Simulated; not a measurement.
**Two runs on GaAs**

System: GaAs (Amm2, 2 atoms in the cell).
Method of run 1: Kohn-Sham DFT of a periodic cell, PBE, built-in PAW, no spin polarisation.

The structure was made by a generator; it need not be a known phase. Text and figures count atoms from 1; the logs count them from 0 in places.

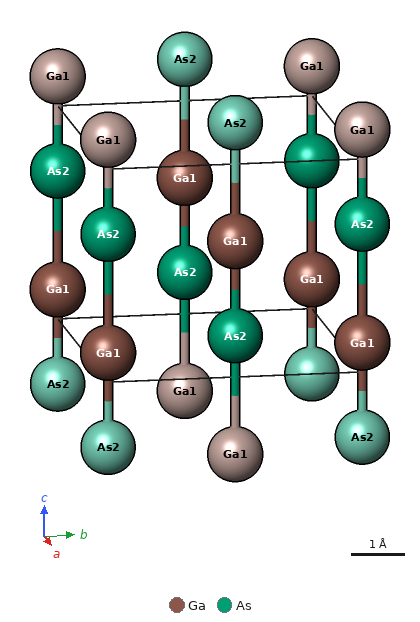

The starting structure (ball-and-stick view of the cell 2 times as large as that of the calculation, set on its symmetry axes, seen slightly off an axis; neighbours outside the cell are drawn fainter; atoms are numbered from 1 in the order of the input). An atom can appear more than once, as a periodic image.

Input, run 1:
```yaml
crystal:
  lattice:
    - [5.45632772, 0.0, 0.0]
    - [0.0, 2.45425787, 2.07716247]
    - [0.0, -2.45425787, 2.07716247]
  atoms:
    - { symbol: Ga, position: [0.0, 0.13800646, 0.13800646] }
    - { symbol: As, position: [0.0, 0.69429999, 0.69429999] }
hamiltonian:
  xc: pbe
  pseudopotentials: { kind: paw }
kpoints:
  mp_grid: { grid: [5, 8, 8] }
scf:
  occupations: { method: fermi_dirac, width: 0.05 }
output:
  forces: true
  stress: true
  eigenvalues: true
relax:
  f_tol: 0.01
  max_steps: 40
  cell: { stress_tol: 0.05 }
```

Launched with:
```bash
dft run input.yaml --threads 2 --pin off --max-ram 5632MiB --backend cpu --events-out ev --progress --plain --runs-dir out
```

Hardware: 2 threads of Intel Xeon (Granite Rapids), 16 GiB of memory available, shared host.

Output, shortened to warnings, some set-up lines, iterations and results (run 1):
```
Basis set: ecut = 420 eV, 1109 PW (Γ), exchange–correlation on 80×48×48 points (8 copies of the dense FFT grid, shifted against one another)
Symmetry: 4 space group operations
k-points: 63 of 320 (time reversal used)
Initial density: superposition of atomic densities (neutral atoms: chi_scale 0, normalization atom), corrected by the library's trained network
[...]
SCF iter   1: F=—  HF=-8635.009556 eV  |F-HF|=—  |Δ(HF+E_count)|=         —  Δρ=4.33e-3  dr2=9.55e-3  ethr=1.77e-3  ⟨swp⟩=5.9  Hψ=5812  notcnv=0
SCF iter   2: F=—  HF=-8635.009802 eV  |F-HF|=—  |Δ(HF+E_count)|=   2.46e-4  Δρ=1.35e-3  dr2=9.22e-4  ethr=3.41e-5  ⟨swp⟩=2.0  Hψ=2520  notcnv=0
SCF iter   3: F=—  HF=-8635.009528 eV  |F-HF|=—  |Δ(HF+E_count)|=   2.74e-4  Δρ=3.21e-4  dr2=6.71e-5  ethr=3.29e-6  ⟨swp⟩=2.0  Hψ=1716  notcnv=0
SCF iter   4: F=—  HF=-8635.009510 eV  |F-HF|=—  |Δ(HF+E_count)|=   1.80e-5  Δρ=1.73e-4  dr2=1.05e-5  ethr=2.40e-7  ⟨swp⟩=2.0  Hψ=1817  notcnv=0
SCF iter   5: F=—  HF=-8635.009504 eV  |F-HF|=—  |Δ(HF+E_count)|=   5.96e-6  Δρ=4.07e-5  dr2=1.34e-6  ethr=3.73e-8  ⟨swp⟩=2.0  Hψ=1697  notcnv=0
[... 239 lines ...]
SCF iter   4: F=—  HF=-8638.995403 eV  |F-HF|=—  |Δ(HF+E_count)|=   2.85e-6  Δρ=4.14e-6  dr2=7.63e-10  ethr=2.20e-10  ⟨swp⟩=2.0  Hψ=1722  notcnv=0
SCF iter   5: F=—  HF=-8638.995403 eV  |F-HF|=—  |Δ(HF+E_count)|=   3.63e-8  Δρ=3.56e-7  dr2=3.61e-11  ethr=2.72e-12  ⟨swp⟩=2.5  Hψ=1954  notcnv=0
SCF iter   6: F=-8638.995403 eV  HF=-8638.995403 eV  |F-HF|=7.28e-12  |Δ(HF+E_count)|=  2.73e-11  Δρ=9.64e-8  dr2=2.07e-12  ethr=1.00e-12  ⟨swp⟩=5.0  Hψ=4707  notcnv=0
SCF 30 converged in 6 iterations: F = -8638.995403 eV  dr2 = 2.07e-12
relax step  30: F+E_penalty+E_count = -8638.99540328 eV  Δ(F+E_penalty+E_count) = -4.068e-4 eV  max|allowed force component| = 1.360e-5 eV/Å  Δτ_max = 0.0000 Å  P = -0.000 …
basis re-selected at this cell: Δ(F+E_penalty+E_count) = -4.068e-4 eV, ΔP = +0.002 GPa vs the last step (what re-selecting the basis moved, of the pressure what is left beyond the Pulay correction that the steps carried, after the strain that the cell walked since its last selection, with what the …
SCF converged after 6 iterations
Free energy (F): -8638.995403 eV
Harris-Foulkes:  -8638.995403 eV  (|F-HF|=7.28e-12)
Internal energy: -8638.986922 eV  (E = F + TS)
E sigma→0 (E₀):  -8638.991163 eV
Entropy (-TS):   -0.008481 eV (-4.241 meV/atom)
Fermi energy:    10.095639 eV
--- Per-component energies (eV) ---
  E_band       = -269.783504
  E_kinetic    = 217.254334
  E_local      = -3456.751474  (includes V_loc(G=0)·N_el)
  E_nonlocal   = -247.661934
  E_hartree    = 1764.722597
  E_xc         = -148.234089
  E_vxc        = -137.000343  (∫ρ·V_xc dr)
  E_paw        = -3821.539731  (= ΣΔE_a)
  E_vpaw       = -175.069213  (= ΣTr[D̂ρ^β])
  E_aug_tail   = -0.000101  (compensation charges beyond the density's cutoff)
  E_ewald      = -2946.776524
  E_smearing   = -0.008481  (= −TS)
  E_closure    = 0.000000  (closes the sum)
  Σ components = -8638.995403   (vs F -8638.995403, Δ=0.00e0)
--- Forces (eV/Å), atoms counted from 1 ---
  atom   1  Ga     0.00000000    -0.00000000    -0.00001361
  atom   2  As    -0.00000000     0.00000000     0.00001360
  max |Σ_I F_I| component: 7.67e-9 eV/Å
--- Stress (GPa, compression-positive) ---
        0.011971       0.000000       0.000000
        0.000000      -0.024154       0.000000
        0.000000       0.000000       0.011071
  P = ⅓ Tr σ = -0.0004 GPa (-0.004 kbar)
--- Relaxed structure (28 steps of the walk, 28 accepted, 2 SCFs on fresh bases) ---
  F+E_penalty+E_count = -8638.99540328 eV   max|allowed force component| = 1.360e-5 eV/Å   (the final SCF, on the basis selected at the relaxed cell)
  cell:  # Å, volume = 40.1733 Å³
    - [2.5789543184169363, 0.0, 0.0]
    - [0.0, 2.8151891378044036, 2.7666597256639927]
    - [0.0, -2.8151891378044036, 2.7666597256639927]
  atoms:
    - { symbol: Ga, position: [0.0, 0.16615372529606182, 0.16615372529606182] }
    - { symbol: As, position: [0.0, 0.6661527247039383, 0.6661527247039383] }
```

Run 2 used a changed input.

The two runs side by side:

```csv
quantity,run 1,run 2
outcome,converged,converged
free energy per atom (eV),−4319.4977,−4319.9765
"energy per atom, smearing taken to zero (eV)",−4319.4956,−4319.9744
gap on the mesh (eV),0.00,0.00
pressure (GPa),0.00,0.00
volume per atom (Å³),20.09,19.02
largest force (eV/Å),0.000,0.000
SCF iterations,189,172
irreducible k-points,63,63
wall time (shared host),77 s,60 s
```

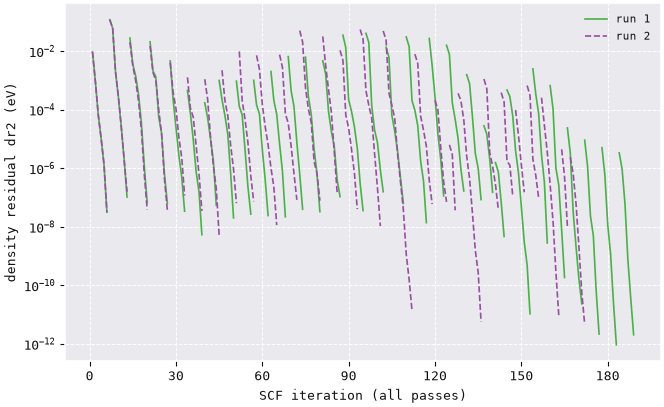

Convergence of the two runs: density residual dr2 against the SCF iteration. A break in a curve parts two SCF passes. Run 1 takes 189 iterations in all, and run 2 takes 172.

What was changed in the input?

The change (lines with − go, lines with + come):
```diff
+  dispersion: d4
```

The total energies belong to different models, so their difference says nothing on which is more stable or more accurate. The volume per atom goes from 20.09 to 19.02 Å³. The SCF takes 172 iterations over all geometry steps against 189.

Output, shortened to warnings, some set-up lines, iterations and results (run 2):
```
Basis set: ecut = 420 eV, 1109 PW (Γ), exchange–correlation on 80×48×48 points (8 copies of the dense FFT grid, shifted against one another)
Symmetry: 4 space group operations
k-points: 63 of 320 (time reversal used)
Initial density: superposition of atomic densities (neutral atoms: chi_scale 0, normalization atom), corrected by the library's trained network
[...]
SCF iter   1: F=—  HF=-8635.639305 eV  |F-HF|=—  |Δ(HF+E_count)|=         —  Δρ=4.33e-3  dr2=9.55e-3  ethr=1.77e-3  ⟨swp⟩=5.9  Hψ=5812  notcnv=0
SCF iter   2: F=—  HF=-8635.639551 eV  |F-HF|=—  |Δ(HF+E_count)|=   2.46e-4  Δρ=1.35e-3  dr2=9.22e-4  ethr=3.41e-5  ⟨swp⟩=2.0  Hψ=2520  notcnv=0
SCF iter   3: F=—  HF=-8635.639277 eV  |F-HF|=—  |Δ(HF+E_count)|=   2.74e-4  Δρ=3.21e-4  dr2=6.71e-5  ethr=3.29e-6  ⟨swp⟩=2.0  Hψ=1716  notcnv=0
SCF iter   4: F=—  HF=-8635.639259 eV  |F-HF|=—  |Δ(HF+E_count)|=   1.80e-5  Δρ=1.73e-4  dr2=1.05e-5  ethr=2.40e-7  ⟨swp⟩=2.0  Hψ=1817  notcnv=0
SCF iter   5: F=—  HF=-8635.639253 eV  |F-HF|=—  |Δ(HF+E_count)|=   5.96e-6  Δρ=4.07e-5  dr2=1.34e-6  ethr=3.73e-8  ⟨swp⟩=2.0  Hψ=1697  notcnv=0
[... 216 lines ...]
SCF iter   4: F=—  HF=-8639.953082 eV  |F-HF|=—  |Δ(HF+E_count)|=   1.18e-6  Δρ=4.20e-6  dr2=2.04e-9  ethr=2.16e-10  ⟨swp⟩=2.0  Hψ=1699  notcnv=0
SCF iter   5: F=—  HF=-8639.953082 eV  |F-HF|=—  |Δ(HF+E_count)|=   3.40e-8  Δρ=5.25e-7  dr2=5.48e-11  ethr=7.28e-12  ⟨swp⟩=2.0  Hψ=1703  notcnv=0
SCF iter   6: F=-8639.953082 eV  HF=-8639.953082 eV  |F-HF|=9.09e-12  |Δ(HF+E_count)|=  2.55e-10  Δρ=1.44e-7  dr2=4.66e-12  ethr=1.00e-12  ⟨swp⟩=5.1  Hψ=4857  notcnv=0
SCF 27 converged in 6 iterations: F = -8639.953082 eV  dr2 = 4.66e-12
relax step  27: F+E_penalty+E_count = -8639.95308195 eV  Δ(F+E_penalty+E_count) = -3.022e-4 eV  max|allowed force component| = 1.474e-5 eV/Å  Δτ_max = 0.0000 Å  P = +0.000 …
basis re-selected at this cell: Δ(F+E_penalty+E_count) = -3.022e-4 eV, ΔP = +0.001 GPa vs the last step (what re-selecting the basis moved, of the pressure what is left beyond the Pulay correction that the steps carried, after the strain that the cell walked since its last selection, with what the …
SCF converged after 6 iterations
Free energy (F): -8639.953082 eV
Harris-Foulkes:  -8639.953082 eV  (|F-HF|=9.09e-12)
Internal energy: -8639.944390 eV  (E = F + TS)
E sigma→0 (E₀):  -8639.948736 eV
Entropy (-TS):   -0.008692 eV (-4.346 meV/atom)
Fermi energy:    10.939207 eV
--- Per-component energies (eV) ---
  E_band       = -248.913859
  E_kinetic    = 218.707388
  E_local      = -3366.450649  (includes V_loc(G=0)·N_el)
  E_nonlocal   = -247.576643
  E_hartree    = 1729.718772
  E_xc         = -148.970874
  E_vxc        = -138.013679  (∫ρ·V_xc dr)
  E_paw        = -3821.544042  (= ΣΔE_a)
  E_vpaw       = -175.017773  (= ΣTr[D̂ρ^β])
  E_aug_tail   = -0.000114  (compensation charges beyond the density's cutoff)
  E_ewald      = -3002.847087
  E_disp       = -0.981142  (pairwise vdW)
  E_smearing   = -0.008692  (= −TS)
  E_closure    = -0.000000  (closes the sum)
  Σ components = -8639.953082   (vs F -8639.953082, Δ=0.00e0)
--- Forces (eV/Å), atoms counted from 1 ---
  atom   1  Ga     0.00000000     0.00000000    -0.00001474
  atom   2  As     0.00000000     0.00000000     0.00001474
  max |Σ_I F_I| component: 6.04e-9 eV/Å
--- Stress (GPa, compression-positive) ---
       -0.006786       0.000000       0.000000
        0.000000       0.010137       0.000000
        0.000000       0.000000      -0.003347
  P = ⅓ Tr σ = 0.0000 GPa (0.000 kbar)
--- Relaxed structure (25 steps of the walk, 23 accepted, 2 SCFs on fresh bases) ---
  F+E_penalty+E_count = -8639.95308195 eV   max|allowed force component| = 1.474e-5 eV/Å   (the final SCF, on the basis selected at the relaxed cell)
  cell:  # Å, volume = 38.0362 Å³
    - [2.5503768046334834, 0.0, 0.0]
    - [0.0, 2.730496014325151, 2.730998566498555]
    - [0.0, -2.730496014325151, 2.730998566498555]
  atoms:
    - { symbol: Ga, position: [0.0, 0.16615369827319398, 0.16615369827319398] }
    - { symbol: As, position: [0.0, 0.6661527517268058, 0.6661527517268058] }
```
